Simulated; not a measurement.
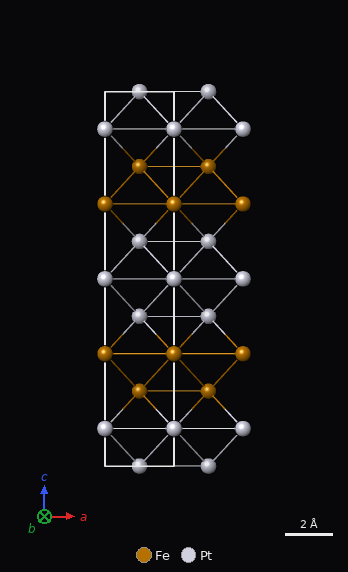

This is the input geometry for a relaxation of solid Fe$_{2}$Pt$_{3}$ (a generated structure, set up in Fmmm) (coarse preliminary run). The picture is a ball-and-stick view of the conventional cell (2 times the calculation's cell), repeated 2 × 1 × 1 with one cell outlined, seen along the b axis. Lengths and directions refer to the drawn axes.

Theory: DFT PBE, scalar-relativistic, plane waves, PAW.

The input:
```yaml
crystal:
  lattice:
    - [0.0, 2.11183647, 8.05162893]
    - [2.08672631, 0.0, 8.05162893]
    - [2.08672631, 2.11183647, 0.0]
  atoms:
    - { symbol: Fe, position: [0.7, 0.7, 0.3], spin: 4.0 }
    - { symbol: Fe, position: [0.3, 0.3, 0.7], spin: 4.0 }
    - { symbol: Pt, position: [0.1, 0.1, 0.9] }
    - { symbol: Pt, position: [0.5, 0.5, 0.5] }
    - { symbol: Pt, position: [0.9, 0.9, 0.1] }
basis:
  ecutwfc: 420
kpoints:
  mp_grid: { grid: [6, 6, 6] }
hamiltonian:
  xc: pbe
scf:
  occupations: { method: gaussian, width: 0.1 }
  lower_state_search: "off"
output:
  forces: true
  stress: true
  eigenvalues: true
  populations: true
magnetization:
  spin_polarized: true
relax:
  adjacent_minimum: "off"
  f_tol: 0.04
  max_steps: 70
  cell: { stress_tol: 0.4 }
```

Command:
```bash
dft run input.yaml --threads 4 --pin off --max-ram 8192MiB --backend cpu --events-out ev --progress --plain --runs-dir out
```

Question: Predict the outcome.

Answer: The largest moves relative to the cell, 0.22 Å, are those of Pt3 and Pt5. Pt3 goes along +c. Largest moves by element: Pt 0.22 Å, Fe 0.12 Å. The drawn cell changes as follows: a = b 2.969 → 2.767 Å (−6.8 %), c 16.103 → 18.686 Å (+16.0 %), γ 90.7° → 90.0°; the volume changes by +0.8 %. Among the contacts that change: Pt3–Pt4 2.636 → 2.860 Å, Pt3–Pt3 2.969 → 2.767 Å, Fe1–Fe1 2.969 → 2.767 Å, Fe1–Fe2 2.656 → 2.552 Å. The space group (tolerance 0.01 Å) goes from Fmmm (No. 69) to I4/mmm (No. 139). Over 10 accepted moves (13 points after the start) the energy falls by 1.073 eV per cell of the calculation. The largest force component goes from 2.7 to 0.033 eV/Å. The pressure goes from 10.21 to 0.05 GPa. The line search rejected the trial step at point 7 of the run, counted from 0. The SCF was repeated twice at an unchanged geometry on a basis and grid sized afresh for the cell, which shifted the energy by 23.0 meV per cell of the calculation at most. The run took 2.8 min on 4 threads of AMD EPYC (Zen 3), with other jobs on the host, peak memory 0.65 GiB.

The structure at the end:

```xyz
5
Lattice="0.0000 1.9566 9.3428 1.9566 0.0000 9.3428 1.9566 1.9566 0.0000" Properties=species:S:1:pos:R:3 pbc="T T T"
Fe    1.9566    1.9566   13.1953
Fe    1.9566    1.9566    5.4904
Pt    1.9566    1.9566    2.0863
Pt    1.9566    1.9566    9.3428
Pt    1.9566    1.9566   16.5993
```

The end point in the same view:

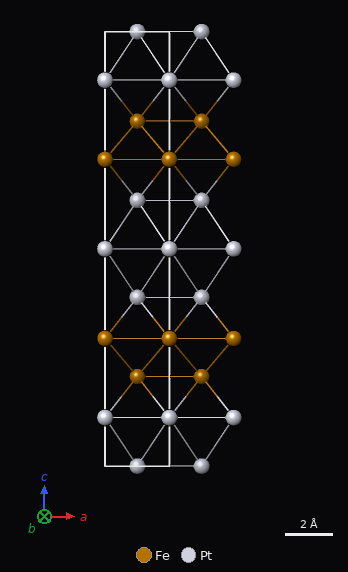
